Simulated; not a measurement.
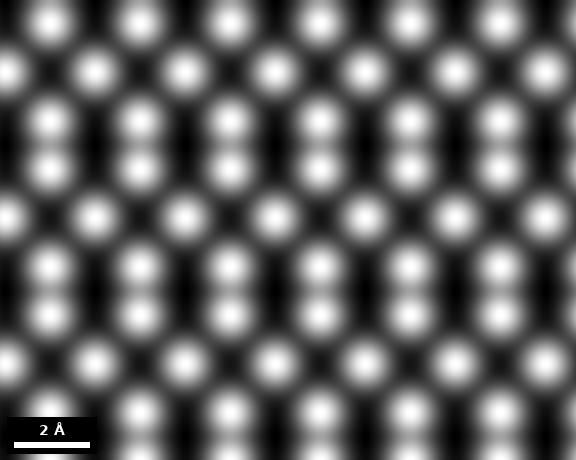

Dark-field STEM-like image of V (P6/mmm, No. 191) along [100]. Simulation: incoherent imaging, intensity Z^1.6 per atom, probe width 0.90 Å, thin sample. The probe carries 25 % of its weight in a tail 2.5 times as wide. The display is stretched by a gamma of 0.65; percentages refer to the linear signal. Structure: the input geometry of an electronic-structure calculation (not necessarily at equilibrium); the starting structure was generated, so it need not be a known form of this composition.

Describe what the image shows.

The columns repeat on a rectangular net of 2.37 × 3.84 Å (plane group p2mm). All columns are alike (V). The shortest distance between visible columns is 1.28 Å in projection. Along the beam the structure repeats every 4.44 Å.

Cost: the run behind this (3 atoms in its input) needed 26 s of wall time on one thread of Intel Xeon Platinum 8259CL (Skylake/Cascade Lake). The host was shared, and the program was a development build.
